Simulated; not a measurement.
Al3Cu

Input

```
crystal:
  lattice:
    - [4.38541097, 2.5319182, 0.89516827]
    - [-4.38541097, 2.5319182, 0.89516827]
    - [0.0, -5.0638364, 0.89516827]
  atoms:
    - { symbol: Al, position: [0.0, 0.5, 0.5] }
    - { symbol: Al, position: [0.5, 0.5, 0.0] }
    - { symbol: Al, position: [0.5, 0.0, 0.5] }
    - { symbol: Cu, position: [0.0, 0.0, 0.0] }
basis:
  ecutwfc: 420
kpoints:
  mp_grid: { grid: [18, 18, 18] }
hamiltonian:
  xc: pbe
scf:
  occupations: { method: gaussian, width: 0.1 }
output:
  forces: true
  stress: true
  eigenvalues: true
  write_density: true
  write_potential: true
  elf: true
  volumetric_format: npy
relax:
  adjacent_minimum: "off"
  f_tol: 0.01
  max_steps: 80
  cell: { stress_tol: 0.05 }
```

Run with:

```sh
dft run input.yaml --threads 1 --pin off --max-ram 2560MiB --backend cpu --events-out ev --progress --plain --runs-dir out
```

Below, planes, directions and counts refer to the conventional cell (a = 8.83 Å, b = 8.83 Å, c = 2.75 Å, α = 90.00°, β = 90.00°, γ = 120.00°).

The fields are those of the run's last geometry, not of the input's.

Space group R-3m; a structure generated by program, which may or may not match a known phase; computed without spin polarisation.

These are results of an electronic-structure code, DFT PBE, scalar-relativistic, plane waves, PAW, not measurements.

**What will maps of the valence pseudo-density and electron localisation function show?**

Al–Cu (2.71 Å): the density is about 0.22 e/Å³ at the midpoint; the ELF is about 0.40 at the midpoint.
Cu–Cu (2.75 Å): ρ is about 0.2 e/Å³ halfway; the ELF is about 0.25 at the midpoint: no localised pair shows between them.

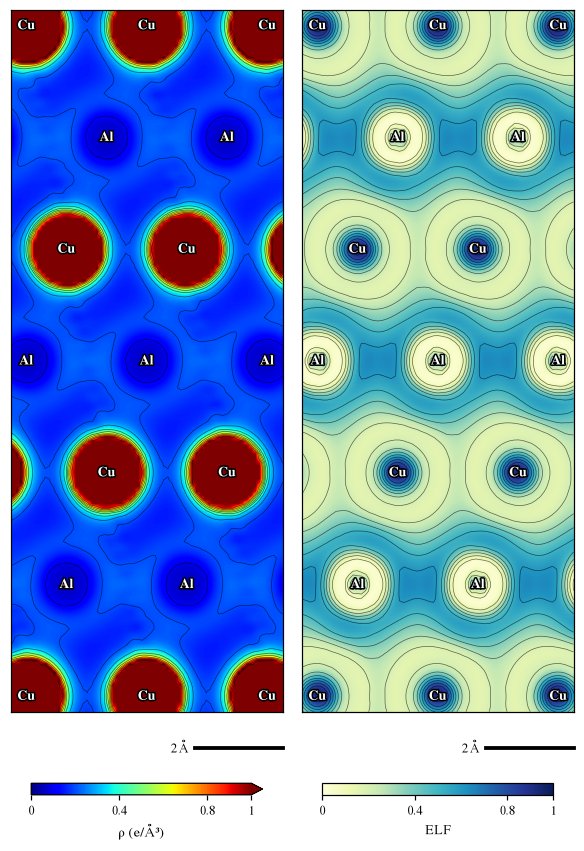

Computed valence pseudo-density and electron localisation function on the (110) plane of the conventional cell, in this order. 

The density is the valence pseudo-density of a PAW calculation; it isn't the true density close to the nuclei.

Timing: the PBE cell relaxation behind this (4 atoms in its input) needed 6.9 min (wall time) on one thread of Intel Xeon at 2.5 GHz (Skylake/Cascade Lake), with a peak memory of 0.83 GiB. The host was shared, and the program was a development build.
